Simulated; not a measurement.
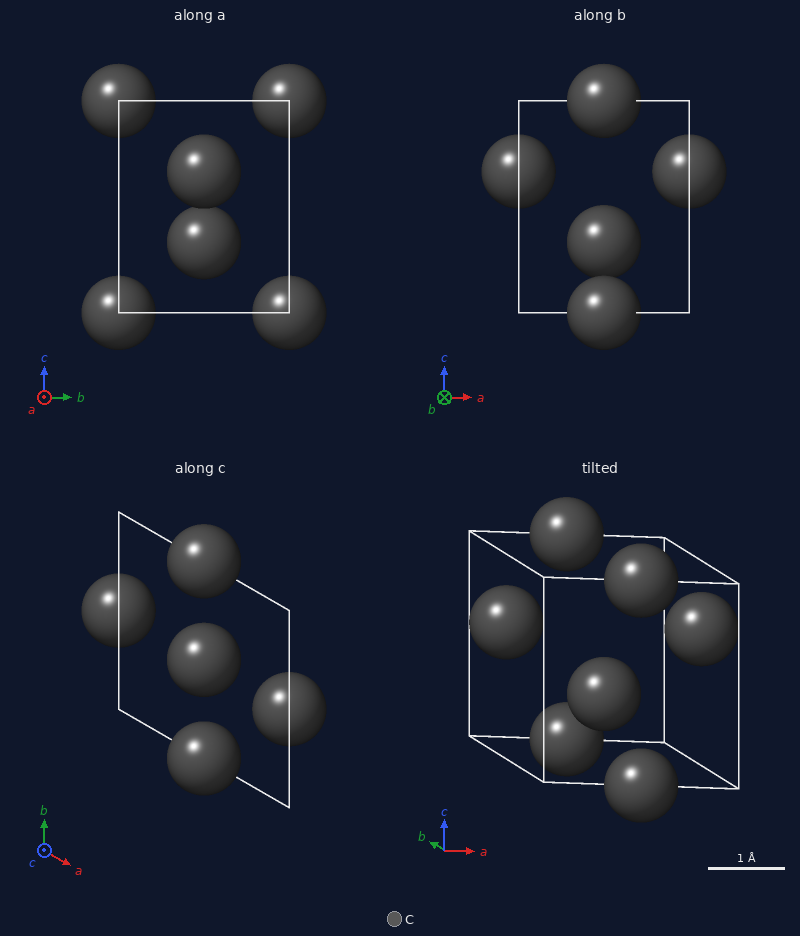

Spheres-only representation of a periodic structure, projected along the a axis, along the b axis, along the c axis and slightly off an axis. The parallelepiped is the conventional unit cell.

Lattice parameters: a = 2.605 Å, b = 2.605 Å, c = 2.800 Å, α = 90.00°, β = 90.00°, γ = 120.00°.

Put the structure into a table of Wyckoff sites.

Answer. Space group P6_222 (No. 180).
| atom | site | x | y | z |
| --- | --- | --- | --- | --- |
| C | 3c | 0.0000 | 0.5000 | 0.6667 |

Starting structure: a structure type filled with this element by a generator (whether the element takes this form wasn't checked). Atoms and cell were optimised with DFT PBE, scalar-relativistic, plane waves, PAW.

Cost: the PBE cell relaxation behind this (3 atoms in its input) took 5 s on one thread of Intel Xeon Gold 6455B (Sapphire Rapids), with a peak memory of 0.33 GiB. The host was shared, so the time is rough. The program was a development build.
